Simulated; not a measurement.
**NaCu4S3: a changed input and its effect**

System: NaCu4S3 (P4/mmm, 8 atoms in the cell, total charge +1).
Method of run 1: DFT, PBE, dispersion d3bj, plane waves, PAW, no spin polarisation.

The structure is a generated one, with these elements put on the sites of a known structure type; it need not be a known phase. Text and figures count atoms from 1; the logs count them from 0 in places.

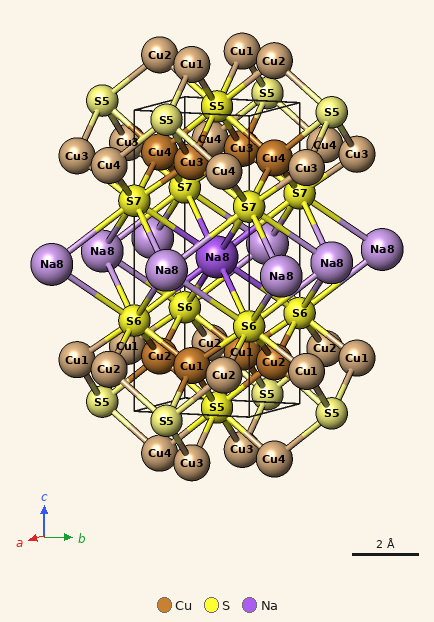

Figure 1. The input geometry (ball-and-stick view of the cell of the calculation, seen slightly off an axis; neighbours outside the cell are drawn fainter; atoms are numbered from 1 in the order of the input).

**Input, run 1**
```yaml
crystal:
  lattice:
    - [3.810754, 0.0, 0.0]
    - [0.0, 3.810754, 0.0]
    - [0.0, 0.0, 9.216813]
  atoms:
    - { symbol: Cu, position: [0.0, 0.5, 0.16146] }
    - { symbol: Cu, position: [0.5, 0.0, 0.16146] }
    - { symbol: Cu, position: [0.0, 0.5, 0.83854] }
    - { symbol: Cu, position: [0.5, 0.0, 0.83854] }
    - { symbol: S, position: [0.5, 0.5, 0.0] }
    - { symbol: S, position: [0.0, 0.0, 0.30109] }
    - { symbol: S, position: [0.0, 0.0, 0.69891] }
    - { symbol: Na, position: [0.5, 0.5, 0.5] }
  symmetry: { tolerance: 0.0003 }
kpoints:
  mp_grid: { grid: [5, 5, 2], shift: [0, 0, 0] }
magnetization:
  spin_polarized: false
scf:
  occupations: { method: fermi_dirac }
hamiltonian:
  pseudopotentials: { kind: paw }
  xc: pbe
  dispersion: d3bj
total_charge: 1
basis:
  ecutwfc: 420
output:
  forces: true
  stress: true
  eigenvalues: true
```

Command:
```bash
dft run input.yaml --threads 1 --pin off --max-ram 2560MiB --backend cpu --events-out ev --progress --plain --runs-dir out
```

Hardware: 1 thread of an x86-64 CPU, shared host.

**Output, shortened to warnings, some set-up lines, iterations and results (run 1)**
```
Basis set: ecut = 420 eV, 2615 PW (Γ), exchange–correlation on 54×54×128 points (8 copies of the dense FFT grid, shifted against one another)
Symmetry: 16 space group operations
k-points: 12 of 50
Initial density: superposition of atomic densities (neutral atoms scaled as one to the charged cell's electrons: chi_scale 0, normalization atom), corrected by the library's trained network
[...]
SCF iter   1: F=—  HF=-30712.978577 eV  |F-HF|=—  |Δ(HF+E_count)|=         —  Δρ=1.32e-1  dr2=2.68e1  ethr=1.77e-3  ⟨swp⟩=5.2  Hψ=2719  notcnv=0  defer=14
SCF iter   2: F=—  HF=-30712.944419 eV  |F-HF|=—  |Δ(HF+E_count)|=   3.42e-2  Δρ=1.70e-1  dr2=2.12e1  ethr=1.77e-3  ⟨swp⟩=3.6  Hψ=1917  notcnv=0  defer=37
SCF iter   3: F=—  HF=-30708.650276 eV  |F-HF|=—  |Δ(HF+E_count)|=    4.29e0  Δρ=4.39e-2  dr2=1.60e0  ethr=1.77e-3  ⟨swp⟩=2.6  Hψ=1596  notcnv=0  defer=31
SCF iter   4: F=—  HF=-30708.320205 eV  |F-HF|=—  |Δ(HF+E_count)|=   3.30e-1  Δρ=1.55e-2  dr2=2.25e-1  ethr=1.56e-3  ⟨swp⟩=2.1  Hψ=1246  notcnv=0  defer=30
SCF iter   5: F=—  HF=-30708.299805 eV  |F-HF|=—  |Δ(HF+E_count)|=   2.04e-2  Δρ=9.78e-3  dr2=9.14e-2  ethr=2.20e-4  ⟨swp⟩=1.9  Hψ=769  notcnv=0  defer=30
SCF iter   6: F=—  HF=-30708.283762 eV  |F-HF|=—  |Δ(HF+E_count)|=   1.60e-2  Δρ=8.54e-4  dr2=2.91e-3  ethr=8.96e-5  ⟨swp⟩=2.0  Hψ=986  notcnv=0  defer=30
SCF iter   7: F=—  HF=-30708.283543 eV  |F-HF|=—  |Δ(HF+E_count)|=   2.19e-4  Δρ=7.68e-4  dr2=6.25e-4  ethr=2.86e-6  ⟨swp⟩=1.2  Hψ=866  notcnv=0  defer=30
SCF iter   8: F=—  HF=-30708.283442 eV  |F-HF|=—  |Δ(HF+E_count)|=   1.01e-4  Δρ=1.18e-4  dr2=1.16e-5  ethr=6.13e-7  ⟨swp⟩=2.0  Hψ=937  notcnv=0  defer=30
SCF iter   9: F=—  HF=-30708.283588 eV  |F-HF|=—  |Δ(HF+E_count)|=   1.46e-4  Δρ=2.63e-5  dr2=6.12e-7  ethr=1.14e-8  ⟨swp⟩=2.0  Hψ=1044  notcnv=0  defer=30
SCF iter  10: F=-30708.283588 eV  HF=-30708.283588 eV  |F-HF|=2.08e-9  |Δ(HF+E_count)|=   2.74e-9  Δρ=2.23e-6  dr2=4.50e-9  ethr=9.80e-11  ⟨swp⟩=10.8  Hψ=3434  notcnv=0
SCF 1 converged in 10 iterations: F = -30708.283588 eV  dr2 = 4.50e-9
SCF converged after 10 iterations
Free energy (F): -30708.283588 eV
Harris-Foulkes:  -30708.283588 eV  (|F-HF|=2.08e-9)
Internal energy: -30708.131405 eV  (E = F + TS)
E sigma→0 (E₀):  -30708.207496 eV
Entropy (-TS):   -0.152183 eV (-19.023 meV/atom)
Fermi energy:    8.853527 eV
--- Per-component energies (eV) ---
  E_band       = -2143.159803
  E_kinetic    = 1626.697045
  E_local      = -27886.370216  (includes V_loc(G=0)·N_el)
  E_nonlocal   = 1769.533623
  E_hartree    = 12492.384995
  E_xc         = -677.338601
  E_vxc        = -760.205212  (∫ρ·V_xc dr)
  E_paw        = -8723.805988  (= ΣΔE_a)
  E_vpaw       = -1877.577129  (= ΣTr[D̂ρ^β])
  E_aug_tail   = 0.001078  (compensation charges beyond the density's cutoff)
  E_ewald      = -9306.171453
  E_disp       = -3.061889  (pairwise vdW)
  E_smearing   = -0.152183  (= −TS)
  E_closure    = -0.000000  (closes the sum)
  E_deformation_potential = 14.924455  (in the stress; not in F)
  Σ components = -30708.283588   (vs F -30708.283588, Δ=0.00e0)
--- Forces (eV/Å), atoms counted from 1 ---
  atom   1  Cu     0.00000000     0.00000000     0.11967856
  atom   2  Cu     0.00000000     0.00000000     0.11967856
  atom   3  Cu     0.00000000     0.00000000    -0.11967856
  atom   4  Cu     0.00000000     0.00000000    -0.11967856
  atom   5  S      0.00000000     0.00000000     0.00000000
  atom   6  S      0.00000000     0.00000000    -0.17946470
  atom   7  S     -0.00000000     0.00000000     0.17946470
  atom   8  Na     0.00000000     0.00000000     0.00000000
  max |Σ_I F_I| component: 2.78e-17 eV/Å
--- Stress (GPa, compression-positive) ---
       -1.378426       0.000000       0.000000
        0.000000      -1.378426       0.000000
        0.000000       0.000000      -2.543162
  P = ⅓ Tr σ = -1.7667 GPa (-17.667 kbar)
```

The input of run 2 differs as follows (lines with − go, lines with + come):
```diff
-  occupations: { method: fermi_dirac }
+  occupations: { method: cold, width: 0.1 }
-  dispersion: d3bj
```

What does this change do to the results?

The total energies belong to different models, so their difference says nothing on which is more stable or more accurate. The pressure goes from −1.77 to 1.80 GPa. The SCF takes 11 iterations against 10.

**Output, shortened to warnings, some set-up lines, iterations and results (run 2)**
```
Basis set: ecut = 420 eV, 2615 PW (Γ), exchange–correlation on 54×54×128 points (8 copies of the dense FFT grid, shifted against one another)
Symmetry: 16 space group operations
k-points: 12 of 50
Initial density: superposition of atomic densities (neutral atoms scaled as one to the charged cell's electrons: chi_scale 0, normalization atom), corrected by the library's trained network
[...]
SCF iter   1: F=—  HF=-30709.866236 eV  |F-HF|=—  |Δ(HF+E_count)|=         —  Δρ=1.32e-1  dr2=2.67e1  ethr=1.77e-3  ⟨swp⟩=5.2  Hψ=2719  notcnv=0  defer=14
SCF iter   2: F=—  HF=-30710.320260 eV  |F-HF|=—  |Δ(HF+E_count)|=   4.54e-1  S|Δr|=    0.00e0  Δρ=1.78e-1  dr2=2.31e1  ethr=1.77e-3  ⟨swp⟩=3.6  Hψ=1864  notcnv=0  defer=57
SCF iter   3: F=—  HF=-30705.714428 eV  |F-HF|=—  |Δ(HF+E_count)|=    4.61e0  S|Δr|=    0.00e0  Δρ=5.59e-2  dr2=2.39e0  ethr=1.77e-3  ⟨swp⟩=2.6  Hψ=1562  notcnv=0  defer=61
SCF iter   4: F=—  HF=-30705.172858 eV  |F-HF|=—  |Δ(HF+E_count)|=   5.42e-1  S|Δr|=    0.00e0  Δρ=1.22e-2  dr2=1.67e-1  ethr=1.77e-3  ⟨swp⟩=2.2  Hψ=1195  notcnv=0  defer=32
SCF iter   5: F=—  HF=-30705.166792 eV  |F-HF|=—  |Δ(HF+E_count)|=   6.07e-3  S|Δr|=    0.00e0  Δρ=1.05e-2  dr2=9.77e-2  ethr=1.63e-4  ⟨swp⟩=2.0  Hψ=823  notcnv=0  defer=32
SCF iter   6: F=—  HF=-30705.150786 eV  |F-HF|=—  |Δ(HF+E_count)|=   1.60e-2  S|Δr|=    0.00e0  Δρ=1.37e-3  dr2=4.60e-3  ethr=9.58e-5  ⟨swp⟩=2.0  Hψ=972  notcnv=0  defer=32
SCF iter   7: F=—  HF=-30705.150236 eV  |F-HF|=—  |Δ(HF+E_count)|=   5.50e-4  S|Δr|=    0.00e0  Δρ=9.98e-4  dr2=1.02e-3  ethr=4.51e-6  ⟨swp⟩=1.2  Hψ=820  notcnv=0  defer=32
SCF iter   8: F=—  HF=-30705.150078 eV  |F-HF|=—  |Δ(HF+E_count)|=   1.58e-4  S|Δr|=    0.00e0  Δρ=3.00e-4  dr2=8.84e-5  ethr=1.00e-6  ⟨swp⟩=2.2  Hψ=1039  notcnv=0  defer=32
SCF iter   9: F=—  HF=-30705.150206 eV  |F-HF|=—  |Δ(HF+E_count)|=   1.28e-4  S|Δr|=    0.00e0  Δρ=4.24e-5  dr2=2.18e-6  ethr=8.67e-8  ⟨swp⟩=2.0  Hψ=988  notcnv=0  defer=32
SCF iter  10: F=—  HF=-30705.150206 eV  |F-HF|=—  |Δ(HF+E_count)|=   1.14e-7  S|Δr|=    0.00e0  Δρ=1.11e-5  dr2=1.22e-7  ethr=2.14e-9  ⟨swp⟩=2.0  Hψ=982  notcnv=0  defer=32
SCF iter  11: F=-30705.150206 eV  HF=-30705.150206 eV  |F-HF|=9.24e-9  |Δ(HF+E_count)|=   9.39e-9  S|Δr|=    0.00e0  Δρ=2.28e-6  dr2=1.25e-8  ethr=9.80e-11  ⟨swp⟩=10.2  …
SCF 1 converged in 11 iterations: F = -30705.150206 eV  dr2 = 1.25e-8
SCF converged after 11 iterations
Stability not checked: this state was not tested for a lower state beside it, because cold or Methfessel-Paxton smearing, or corrected tetrahedra, fill the levels in a way that the test cannot read (fill_not_monotonic; see scf.lower_state_search)
Free energy (F): -30705.150206 eV
Harris-Foulkes:  -30705.150206 eV  (|F-HF|=9.24e-9)
Internal energy: -30705.165964 eV  (E = F + TS)
E sigma→0 (E₀):  -30705.155459 eV
Entropy (-TS):   0.015758 eV (1.970 meV/atom)
Fermi energy:    8.784719 eV
--- Per-component energies (eV) ---
  E_band       = -2142.625018
  E_kinetic    = 1626.529687
  E_local      = -27887.291075  (includes V_loc(G=0)·N_el)
  E_nonlocal   = 1769.858933
  E_hartree    = 12493.294436
  E_xc         = -677.257893
  E_vxc        = -760.102415  (∫ρ·V_xc dr)
  E_paw        = -8724.129679  (= ΣΔE_a)
  E_vpaw       = -1878.202403  (= ΣTr[D̂ρ^β])
  E_aug_tail   = 0.001078  (compensation charges beyond the density's cutoff)
  E_ewald      = -9306.171453
  E_smearing   = 0.015758  (= −TS)
  E_closure    = -0.000000  (closes the sum)
  E_deformation_potential = 14.924455  (in the stress; not in F)
  Σ components = -30705.150206   (vs F -30705.150206, Δ=0.00e0)
--- Forces (eV/Å), atoms counted from 1 ---
  atom   1  Cu     0.00000000     0.00000000     0.17827166
  atom   2  Cu     0.00000000     0.00000000     0.17827166
  atom   3  Cu     0.00000000     0.00000000    -0.17827166
  atom   4  Cu     0.00000000     0.00000000    -0.17827166
  atom   5  S      0.00000000     0.00000000     0.00000000
  atom   6  S      0.00000000     0.00000000    -0.15234707
  atom   7  S     -0.00000000     0.00000000     0.15234707
  atom   8  Na     0.00000000     0.00000000     0.00000000
  max |Σ_I F_I| component: 2.78e-17 eV/Å
--- Stress (GPa, compression-positive) ---
        2.373027       0.000000       0.000000
        0.000000       2.373027       0.000000
        0.000000       0.000000       0.645264
  P = ⅓ Tr σ = 1.7971 GPa (17.971 kbar)
```

**The two runs side by side**

```csv
quantity,run 1,run 2
outcome,converged,converged
free energy per atom (eV),−3838.5354,−3838.1438
"energy per atom, smearing taken to zero (eV)",−3838.5259,−3838.1444
pressure (GPa),−1.77,1.80
largest force (eV/Å),0.179,0.178
SCF iterations,10,11
irreducible k-points,12,12
plane waves at Γ,2615,2615
wall time (shared host),4.2 s,4.3 s
```
